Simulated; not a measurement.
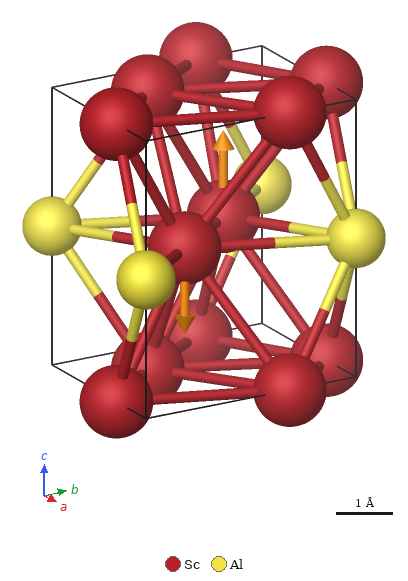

One vibrational mode of solid Sc$_{5}$Al (a generated structure) at the zone centre. The orange arrows are the displacements of the atoms (eigenvector over the root of the mass), of arbitrary overall length and sign. Style: ball-and-stick. Shown: the cell of the calculation, slightly off an axis.

All numbers below come from an electronic-structure code, DFT PBE, scalar-relativistic, plane waves, PAW. (plane-wave cutoff 420 eV; k-point mesh 12 × 12 × 8; occupations fermi dirac; smearing width 0.15 eV; no spin polarisation)

The frequencies depend somewhat on the k-mesh and the smearing.

What mode is this, and where does it lie in the spectrum?

This is the A₁″ mode at 184 cm⁻¹, optical level 4 of 9, counted from below (close levels taken together), silent by symmetry (neither infrared- nor Raman-active). The Sc (3f) and Al atoms stay at rest; all motion is along c; atoms of one kind move against one another, with no net shift of their sublattice.

The PBE phonon run behind this took 6.9 min of wall time on 4 threads of Intel Xeon 6975P-C (Granite Rapids), with a peak memory of 5.2 GiB. Command: `dft run input.yaml --threads 4 --pin off --max-ram 8192MiB --backend cpu --events-out ev --progress --plain --runs-dir out`. The host was shared, and the program was a development build.
